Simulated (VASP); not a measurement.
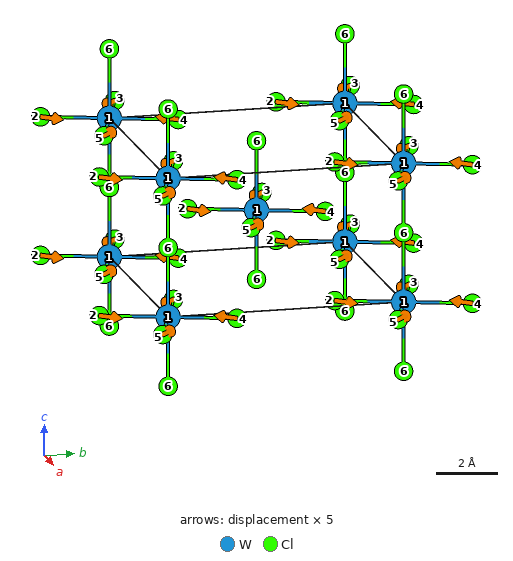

A relaxation of a crystal of WCl$_{5}$ (a generated structure, set up in I4/m). The starting structure is drawn; orange arrows show the displacements (the part carried along by the change of the cell is left out), magnified 5 times.

Style: ball-and-stick. Shown: the conventional cell (2 times the calculation's cell), slightly off an axis. Lengths and directions refer to the drawn axes.

The run lets cell and atoms move.

Method: Kohn-Sham DFT of a periodic cell, PBE, VASP PAW PBE potentials, recommended (VASP 6.6.1).

Input
```
PREC = Normal ; ENCUT = 520
EDIFF = 1E-4 ; ISMEAR = 0
SIGMA = 0.15 ; LREAL = False
LASPH = True ; NELM = 60
ALGO = Fast ; ISIF = 3
LWAVE = False ; LCHARG = False
GGA = PE ; IBRION = 2
NSW = 24 ; EDIFFG = -0.08
```

Launched with:
```bash
cat potpaw_PBE.64/W_sv/POTCAR potpaw_PBE.64/Cl/POTCAR > POTCAR
mpirun -np 1 vasp_std > vasp.out
```

**Describe the change and its energy.**

The largest moves relative to the cell, 0.18 Å, are those of Cl2, Cl3, Cl4 and Cl5. Cl5 goes along [−1 1 0]. W stays in place. The drawn cell changes as follows: a = b 8.040 → 8.671 Å (+7.8 %), c 4.750 → 4.809 Å (+1.2 %); the volume changes by +17.7 %. Some distances before and after: W1–Cl6 2.375 → 2.404 Å, W1–Cl2 2.288 → 2.304 Å. The space group stays I4/m (No. 87). After 18 geometry steps the energy has fallen by 21.8 meV per atom. The largest force component goes from 0.31 to 0.065 eV/Å. The pressure goes from 2.57 to 0.30 GPa. At step 1 the optimiser overshot: the energy rose above the start, and later steps came back. The volume changes by over a tenth within one run on a fixed set of plane waves, so the end point should be relaxed again from the new cell.

Timing: the PBE cell relaxation behind this (6 atoms in its input) took 2.6 min of wall time on one MPI rank of Intel Xeon 6975P-C (Granite Rapids). The host was shared, so the time is rough.
